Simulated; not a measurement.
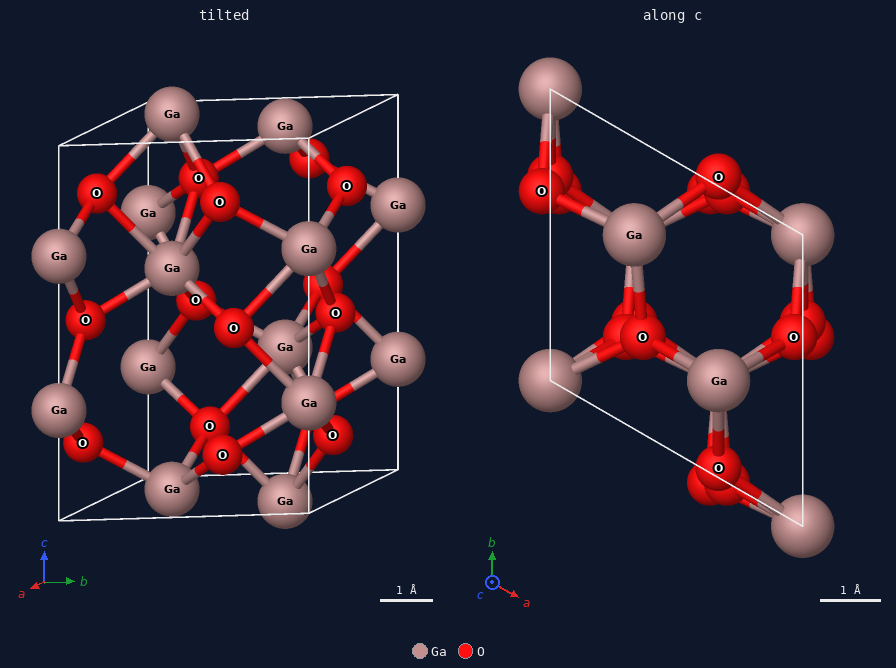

The image is a ball-and-stick drawing of a crystal, viewed slightly off an axis and along the c axis. Lines trace the edges of the conventional unit cell. Cell: a = 4.93 Å, b = 4.93 Å, c = 7.43 Å, α = 90.00°, β = 90.00°, γ = 120.00°.

The initial geometry was a structure type filled with these elements by a generator (whether the compound takes this form wasn't checked). Earlier steps of the study may have refined or changed the cell and positions. A calculation with the program used it as input.

Question: Give a description of the structure.

Answer: The stoichiometry is Ga$_{2}$O$_{3}$. The lattice is rhombohedral (trigonal R) and the space group R32 (No. 155). In the cell are 6 Ga, 9 O, which makes 3 formula units. Each Ga has six O in a distorted trigonal prismatic arrangement at about 2.0 to 2.1 Å. The coordination shell of O holds four Ga at about 2.0 to 2.1 Å. The bonds build a three-dimensional framework.

Run with DFT PBE, scalar-relativistic, plane waves, PAW and these settings: E_cut = 420 eV, k-points about 0.28 Å⁻¹ apart, Gaussian smearing of 0.02 eV, no spin polarisation.

Question: Predict the gap.

Answer: A semiconductor at this level, with a gap of 0.64 eV, indirect.

Question: What charge does Bader's analysis assign to each element?

Answer: Ga +1.85 e; O -1.23 e.

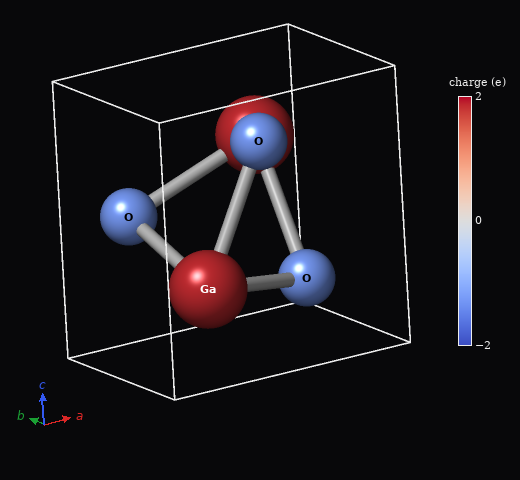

The atoms coloured by those charges. The run's cell of 5 atoms is drawn, so axes and origin can differ from the first picture.

Question: Can this geometry be taken as optimised?

Answer: Yes. All forces vanish to within 0.01 eV/Å. The pressure is 0.0 GPa, close to zero.

Cost: the PBE single point behind this (5 atoms in its input) needed 89 s on one thread of Intel Xeon Platinum 8259CL (Skylake/Cascade Lake), with a peak memory of 0.43 GiB. Launch command: `dft run input.yaml --threads 1 --pin off --max-ram 2560MiB --backend cpu --events-out ev --progress --plain --runs-dir out`. The host was shared, so the time is rough. The program was a development build.
